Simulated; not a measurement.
Single-point calculation of IrS2 (part 1 of 2)

IrS2 (3 atoms in the cell), computed with DFT LDA+U+J, scalar-relativistic, plane waves, PAW, U = 2 eV, J = 0.9 eV on Ir atom 1 d, spin-polarised.

The structure was built on a prototype by a generator; it need not be a known phase. It belongs to a series of runs on one base structure; here: site moments held. Figures and captions count atoms from 1; the log counts them from 0 in places.

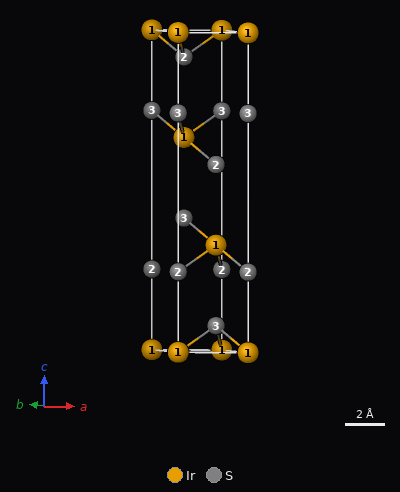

**Figure 1.** The structure as given in the input (ball-and-stick view of the cell 3 times as large as that of the calculation, set on its symmetry axes, seen at an oblique angle; atoms are numbered from 1 in the order of the input). Near neighbours in the crystal (not all of them lie inside the picture): Ir has 6 S at 2.49 Å; S has 3 Ir at 2.49 Å.

Input file
```yaml
crystal:
  lattice:
    - [1.81822358, 1.04975187, 5.49717466]
    - [-1.81822358, 1.04975187, 5.49717466]
    - [0.0, -2.09950374, 5.49717466]
  atoms:
    - { symbol: Ir, position: [0.0, 0.0, 0.0], spin: 1.5 }
    - { symbol: S, position: [0.252, 0.252, 0.252] }
    - { symbol: S, position: [0.748, 0.748, 0.748] }
basis:
  ecutwfc: 420
  ecutrho_ratio: 4
kpoints:
  mp_grid: { grid: [6, 6, 6] }
hamiltonian:
  xc: lda
  hubbard: { sites: [{ site: 0, l: d, u: 2.0, j: 0.9 }] }
scf:
  occupations: { method: gaussian, width: 0.05 }
  lower_state_search: "off"
  max_iter: 150
output:
  forces: true
  stress: true
  eigenvalues: true
  populations: true
  hubbard: { sites: [{ site: 0, l: d }] }
magnetization:
  spin_polarized: true
  spin_locking: { lock_spins: true }
```

Hardware: 2 threads of Arm Neoverse N1, 16 GiB of memory available, shared host.

Run as:
```bash
dft run input.yaml --threads 2 --pin off --max-ram 3072MiB --backend cpu --events-out ev --progress --plain --runs-dir out
```

Log
```
Warning: output.stress: scf.convergence.dr2_threshold = 1e-7 eV (the SCF's general default) is looser than the 3e-10 eV advised for a printed stress (1e-10 eV for each atom of the cell: 3). What an SCF threshold leaves in a stress goes as its square root, and in the free energy as the threshold itself, and one threshold admits the most on a small cell: of the crystals measured, under no hybrid functional and no lock of the moments, on runs that ended without the residual-converged pass, on stresses that held no estimate of that error, the worst erred by over 100 MPa in a component at 1e-7 eV an atom and by under 5 at 1e-10. Set scf.convergence.dr2_threshold to 3e-10 eV or tighter. The threshold is an SCF's pass mark: one that does not reach it within its budget of iterations ends unconverged, or closes short of it on a stop that the run arms, and scf.convergence.dr2_threshold's page says what that costs each kind of run
Warning: output.stress: the lock of the moments that magnetization.spin_locking holds to the close lets an SCF meet its threshold on dr2 anywhere within the lock's freeze window, and the stress can move with the moments there: no threshold on dr2 bounds that. The window is the square root of the freeze energy over magnetization.spin_locking.lambda. Set magnetization.spin_locking.freeze_energy_tol to 1e-7 of magnetization.spin_locking.lambda or tighter (1e-7 eV at magnetization.spin_locking.lambda's default), and hold the SCF's own gates tight with it: the threshold on dr2 and, on a non-collinear run, whose gate on the magnetisation can be let go, scf.convergence.magnetization_residual_energy_tol, under 2e-7 eV over the cell's volume in cubic angstroms (a run under these bars is not thereby shown to hold its stress)
basis.fft_grid_basis auto: the FFT boxes are laid along the combinations [[1, 0, -1], [0, 1, -1], [0, 0, 1]] of the cell's own vectors, 3.636, 3.636 and 5.884 Å long. The dense box has 25×25×40 points. Along the cell's own vectors, as sized, it would have 40×40×40, 2.56 times as many. Of the 12 symmetry operations that the crystal satisfies within crystal.symmetry.tolerance (time reversal apart; of a slab, those that keep its plane) the dense box along the cell's own vectors carries 12, and the one as laid loses 8 of those. basis.fft_grid_basis: typed keeps the cell's own vectors: state it where this run's energies or levels are differenced outside the engine with another run's, or held beside a run that keeps those vectors.
Ir: projections on atomic orbitals take those of the free atom [Kr 4d10 4f14] 5s2 5p6 5d7 6s2, of charge +0.00 (hamiltonian.pseudopotentials.projection_atoms); the dataset's partial waves leave at most 8.4e-5 of an orbital's norm unspanned inside its sphere
S: projections on atomic orbitals take those of the free atom [Ne] 3s2 3p4, of charge +0.00 (hamiltonian.pseudopotentials.projection_atoms); the dataset's partial waves leave at most 1.6e-7 of an orbital's norm unspanned inside its sphere
Engine: dft, aarch64-unknown-linux-gnu
Pseudopotentials: kind: paw
Pseudopotential: Ir, paw, valence charge 17, recommended cutoff 420 eV (normal), Ir.paw
Pseudopotential: S, paw, valence charge 6, recommended cutoff 420 eV (normal), S.paw
Functional definition: SPW92
  exchange = slater_x
  correlation = pw_c
Crystal: 3 atoms, lattice volume = 62.954 Å³
Basis set: ecut = 420 eV, 1213 PW (Γ), FFT grids on a1−a3, a2−a3, a3
Bands: 20, of which v1, the nominal top of the filled ones, is band 15 counted from 1 (14 counted from 0)
Symmetry: 12 space group operations
Space group: R-3m (ITA 166), of the structure as read, at distance tolerance 4.0e-5 Å
Magnetic group: BNS 166.97 (UNI 1327), of the structure as read, at distance tolerance 4.0e-5 Å
k-points: 32 of 216
Non-local potential: Ir, projectors of the file, l = 0: 3, l = 1: 2, l = 2: 2, l = 3: 1
Non-local potential: S, projectors of the file, l = 0: 2, l = 1: 2, l = 2: 2
PAW form: soft (Blöchl's): semilocal exchange-correlation on the pseudo side does not see the compensation charge
PAW frozen core: Ir, regenerated for the run's functional, and the local potential with it (the file was generated under x = pbe(κ = 0.804, μ = 0.2195149727645171), c = pbe(β = 0.06672455060314922))
PAW frozen core: S, regenerated for the run's functional, and the local potential with it (the file was generated under x = pbe(κ = 0.804, μ = 0.2195149727645171), c = pbe(β = 0.06672455060314922))
PAW one-centre angular grid: Ir, 590 points (default); XC on 64 Gauss nodes
PAW one-centre angular grid: S, 110 points (default); XC on 64 Gauss nodes
Initial density: superposition of atomic densities (chi_scale 0.1, normalization cell)
Starting moments: Σ|m| = 1.5 μB on 1 of 3 sites
Initial wavefunctions: pseudopotential atomic-orbital guess
Functional: x = slater, c = lda
iter 1 solved again at ethr=1.29e-3 eV; its pass at ethr=3.10e-3 eV (dr2=3.75e-1 eV) is discarded
```

Cost: the run behind this (3 atoms in its input) took 12 s of wall time on 2 threads of Arm Neoverse N1. The machine was shared with other jobs. The program was a development build.
